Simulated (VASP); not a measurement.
Run report: AlAs, band-structure calculation

- system: AlAs (2 atoms in the cell)
- method: DFT, r2SCAN, plane waves, PAW (VASP 6.6.1)

The structure was built on a prototype by a generator. The geometry comes from this level: r2SCAN (a point of a series of strains). It belongs to a series of runs on one base structure; here: hydrostatic strain +2.3%.

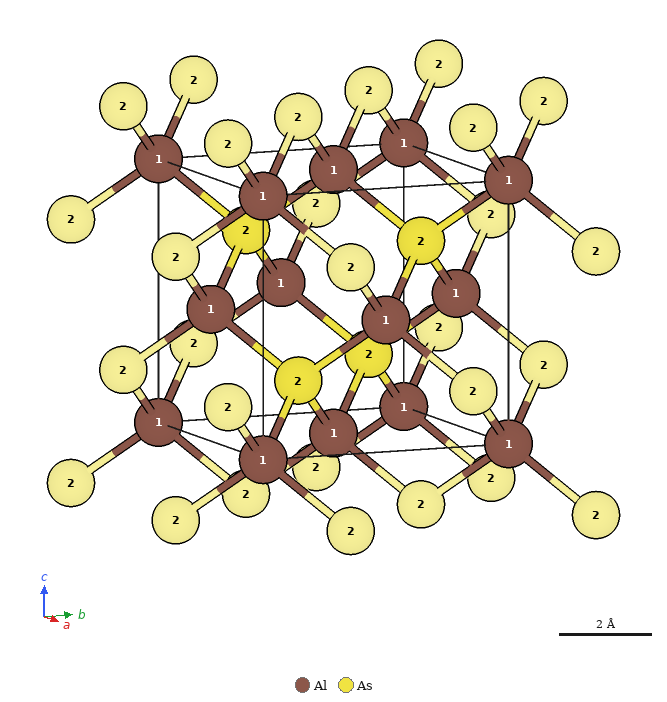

Figure 1. The structure as given in the input (ball-and-stick view of the cell 4 times as large as that of the calculation, set on its symmetry axes, seen slightly off an axis; neighbours outside the cell are drawn fainter; atoms are numbered from 1 in the order of the input). Near neighbours in the crystal (not all of them lie inside the picture): Al has 4 As at 2.52 Å; As has 4 Al at 2.52 Å.

### Results in brief

```tsv
quantity	value
outcome	converged
space group (tolerance 0.01 Å)	F-43m (216)
electrons treated	8
free energy	−22.6462 eV
Fermi energy	3.115 eV
band gap	1.90 eV
pressure	−4.54 GPa
largest force (length of the vector)	under 0.001 eV/Å
hardware	1 CPU thread, shared host
wall time	24 s
peak memory	0.18 GiB
```

### INCAR
```
ENCUT = 520.000000
SIGMA = 0.010000
EDIFF = 1.00e-07
ALGO = Normal
METAGGA = R2SCAN
PREC = Accurate
IBRION = -1
ISIF = 2
ISMEAR = 0
NBANDS = 11
NELM = 120
NSW = 0
LASPH = .TRUE.
LCHARG = .TRUE.
LELF = .TRUE.
LWAVE = .FALSE.
LREAL = .FALSE.
```

### KPOINTS
```
KPOINTS created by Atomic Simulation Environment
0
Gamma
8 8 8
0 0 0
```

### KPOINTS_OPT
```
special points
6
Reciprocal
0.0000000000 0.0000000000 0.0000000000 1
-0.5000000000 -0.5000000000 0.0000000000 1
-0.3750000000 -0.3750000000 0.2500000000 1
-0.3750000000 0.0000000000 0.3750000000 1
0.0000000000 0.0000000000 0.5000000000 1
-0.5000000000 -0.2500000000 0.2500000000 1
```

### POSCAR
```
Al As
 1.0000000000000000
     0.0000000000000000    2.9042199038000001    2.9042199038000001
     2.9042199038000001    0.0000000000000000    2.9042199038000001
     2.9042199038000001    2.9042199038000001    0.0000000000000000
 Al  As
   1   1
Cartesian
  0.0000000000000000  0.0000000000000000  0.0000000000000000
  1.4521099519000000  1.4521099519000000  1.4521099519000000
```

Run as:
```bash
mpirun -np 1 vasp_std
```

### OSZICAR
```
N       E                     dE             d eps       ncg     rms          rms(c)
DAV:   1     0.131518274339E+01    0.13152E+01   -0.31448E+03   646   0.563E+02
DAV:   2    -0.227584407859E+02   -0.24074E+02   -0.23000E+02   808   0.895E+01
DAV:   3    -0.239089858027E+02   -0.11505E+01   -0.11484E+01   789   0.197E+01
DAV:   4    -0.239187025215E+02   -0.97167E-02   -0.97161E-02   758   0.221E+00
DAV:   5    -0.239188916881E+02   -0.18917E-03   -0.18917E-03   782   0.299E-01    0.408E+00
DAV:   6    -0.226342217302E+02    0.12847E+01   -0.65397E-01   700   0.348E+00    0.235E+00
DAV:   7    -0.226397137948E+02   -0.54921E-02   -0.16930E-01   707   0.187E+00    0.100E+00
DAV:   8    -0.226462196574E+02   -0.65059E-02   -0.11720E-02   794   0.667E-01    0.180E-01
DAV:   9    -0.226461739011E+02    0.45756E-04   -0.10037E-03   740   0.143E-01    0.131E-01
DAV:  10    -0.226462277930E+02   -0.53892E-04   -0.14141E-04   740   0.868E-02    0.397E-02
DAV:  11    -0.226462259374E+02    0.18556E-05   -0.11853E-05   707   0.174E-02    0.170E-02
DAV:  12    -0.226462280627E+02   -0.21253E-05   -0.57499E-06   728   0.964E-03    0.374E-03
DAV:  13    -0.226462279382E+02    0.12450E-06   -0.12157E-06   701   0.443E-03    0.896E-04
DAV:  14    -0.226462278651E+02    0.73045E-07   -0.40396E-08   412   0.124E-03
   1 F= -.22646228E+02 E0= -.22646228E+02  d E =-.293592E-33
       N       E                     dE             ncg
DAV:   1     0.538185576654E+03   -0.13224E+04      132
DAV:   2     0.413699858494E+03   -0.12449E+03      169
DAV:   3     0.407763067033E+03   -0.59368E+01      170
DAV:   4     0.407718043706E+03   -0.45023E-01      167
DAV:   5     0.407717034615E+03   -0.10091E-02      164
DAV:   6     0.407716998532E+03   -0.36083E-04      178
DAV:   7     0.407716997496E+03   -0.10363E-05      164
DAV:   8     0.407716997454E+03   -0.41162E-07      154
```

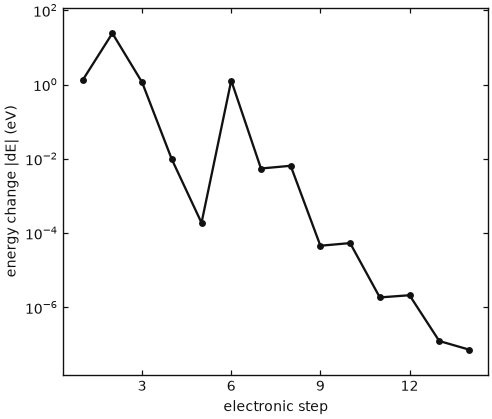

Figure 2. Convergence of the self-consistent field: energy change |dE| against the electronic step. It takes 14 electronic steps. The density is held fixed in the first few steps, and dE rises again when its update begins.

### Parts of OUTCAR
```
k-points           NKPTS =     29   k-points in BZ     NKDIM =     29   number of bands    NBANDS=     11

   NELECT =       8.0000    total number of electrons

   dimension x,y,z NGX =    32 NGY =   32 NGZ =   32
   dimension x,y,z NGXF=    64 NGYF=   64 NGZF=   64

  energy-cutoff  :      520.00
  volume of cell :       48.99
      direct lattice vectors                 reciprocal lattice vectors
     0.000000000  2.904219904  2.904219904    -0.172163272  0.172163272  0.172163272
     2.904219904  0.000000000  2.904219904     0.172163272 -0.172163272  0.172163272
     2.904219904  2.904219904  0.000000000     0.172163272  0.172163272 -0.172163272

 k-points in reciprocal lattice and weights: KPOINTS created by Atomic Simulation Env
   0.00000000  0.00000000  0.00000000       0.002
   0.12500000  0.00000000  0.00000000       0.016
   0.25000000  0.00000000  0.00000000       0.016
   0.37500000  0.00000000  0.00000000       0.016
   0.50000000  0.00000000  0.00000000       0.008
   0.12500000  0.12500000  0.00000000       0.012
   0.25000000  0.12500000  0.00000000       0.047
   0.37500000  0.12500000  0.00000000       0.047
   0.50000000  0.12500000  0.00000000       0.047
  -0.37500000  0.12500000  0.00000000       0.047
  -0.25000000  0.12500000  0.00000000       0.047
  -0.12500000  0.12500000  0.00000000       0.023
   0.25000000  0.25000000  0.00000000       0.012
   0.37500000  0.25000000  0.00000000       0.047
   0.50000000  0.25000000  0.00000000       0.047
  -0.37500000  0.25000000  0.00000000       0.047
  -0.25000000  0.25000000  0.00000000       0.023
   0.37500000  0.37500000  0.00000000       0.012
   0.50000000  0.37500000  0.00000000       0.047
  -0.37500000  0.37500000  0.00000000       0.023
   0.50000000  0.50000000  0.00000000       0.006
   0.37500000  0.25000000  0.12500000       0.047
   0.50000000  0.25000000  0.12500000       0.094
  -0.37500000  0.25000000  0.12500000       0.047
   0.50000000  0.37500000  0.12500000       0.047
  -0.37500000  0.37500000  0.12500000       0.094
  -0.25000000  0.37500000  0.12500000       0.047
  -0.37500000  0.50000000  0.12500000       0.023
  -0.25000000  0.50000000  0.25000000       0.012

 E-fermi :   3.1152

 k-point     1 :       0.0000    0.0000    0.0000
  band No.  band energies     occupation
      1      -8.8629      2.00000
      2       3.0334      2.00000
      3       3.0334      2.00000
      4       3.0334      2.00000
      5       5.0877      0.00000
      6       7.5974      0.00000
      7       7.5974      0.00000
      8       7.5974      0.00000
      9      12.3163      0.00000
     10      12.4022      0.00000
     11      12.4022      0.00000

 k-point     2 :       0.1250    0.0000    0.0000
  band No.  band energies     occupation
      1      -8.7180      2.00000
      2       1.6530      2.00000
      3       2.8814      2.00000
      4       2.8814      2.00000
      5       5.8793      0.00000
      6       7.8710      0.00000
      7       7.8710      0.00000
      8       7.9461      0.00000
      9      11.8537      0.00000
     10      11.8537      0.00000
     11      13.0314      0.00000

 k-point     3 :       0.2500    0.0000    0.0000
  band No.  band energies     occupation
      1      -8.3195      2.00000
      2      -0.2464      2.00000
      3       2.5759      2.00000
      4       2.5759      2.00000
      5       5.8118      0.00000
      6       8.2308      0.00000
      7       8.2308      0.00000
      8       9.6141      0.00000
      9      11.7553      0.00000
     10      11.7553      0.00000
     11      12.9295      0.00000

 k-point     4 :       0.3750    0.0000    0.0000
  band No.  band energies     occupation
      1      -7.8144      2.00000
      2      -1.7319      2.00000
      3       2.3277      2.00000
      4       2.3277      2.00000
      5       5.4929      0.00000
      6       8.1652      0.00000
      7       8.1652      0.00000
      8      11.0792      0.00000
      9      13.0163      0.00000
     10      13.0163      0.00000
     11      13.0708      0.00000

 k-point     5 :       0.5000    0.0000    0.0000
  band No.  band energies     occupation
      1      -7.5519      2.00000
      2      -2.3305      2.00000
      3       2.2368      2.00000
      4       2.2368      2.00000
      5       5.3675      0.00000
      6       8.0663      0.00000
      7       8.0663      0.00000
      8      11.2377      0.00000
      9      14.4368      0.00000
     10      15.0363      0.00000
     11      15.0363      0.00000

 [... the levels of 23 k-points are left out ...]

 k-point    29 :      -0.2500    0.5000    0.2500
  band No.  band energies     occupation
      1      -7.0211      2.00000
      2      -1.9384      2.00000
      3       0.0558      2.00000
      4       0.4035      2.00000
      5       7.7104      0.00000
      6       8.7844      0.00000
      7       9.0234      0.00000
      8       9.4841      0.00000
      9      13.8970      0.00000
     10      15.4671      0.00000
     11      15.9658      0.00000

  Total       -1.3884753     -1.3884753     -1.3884753      0.0000000      0.0000000     -0.0000000
  in kB      -45.4077785    -45.4077785    -45.4077785      0.0000000      0.0000000     -0.0000000
  external PRESSURE =     -45.4077785 kB  Pullay stress =       0.0000000 kB

 POSITION                                       TOTAL-FORCE (eV/Angst)
 -----------------------------------------------------------------------------------
      0.00000      0.00000      0.00000        -0.000000     -0.000000     -0.000000
      1.45211      1.45211      1.45211         0.000000      0.000000      0.000000
 -----------------------------------------------------------------------------------
    total drift:                               -0.000002     -0.000002     -0.000002

  FREE ENERGIE OF THE ION-ELECTRON SYSTEM (eV)
  ---------------------------------------------------
  free  energy   TOTEN  =       -22.6462278651 eV

  energy  without entropy=      -22.6462278651  energy(sigma->0) =      -22.64622787
```

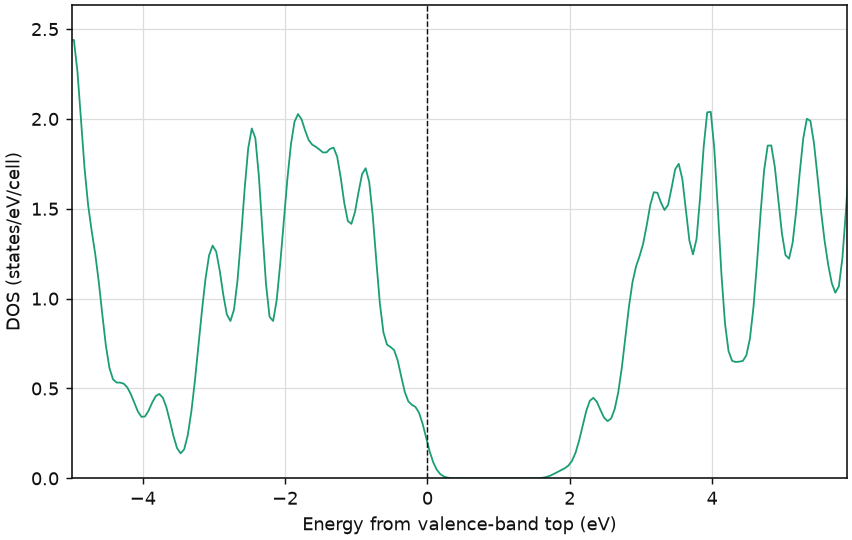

Figure 3. Density of states (the curve is built from the levels of the k mesh with Gaussians 0.3 eV wide, which also blur the band edges), with energies from the valence-band top. There is a gap of 1.90 eV on the k-point mesh. Small ripples come from the finite k-point mesh.

Hardware used: one MPI rank of Intel Xeon 6975P-C. The machine was shared with other jobs.
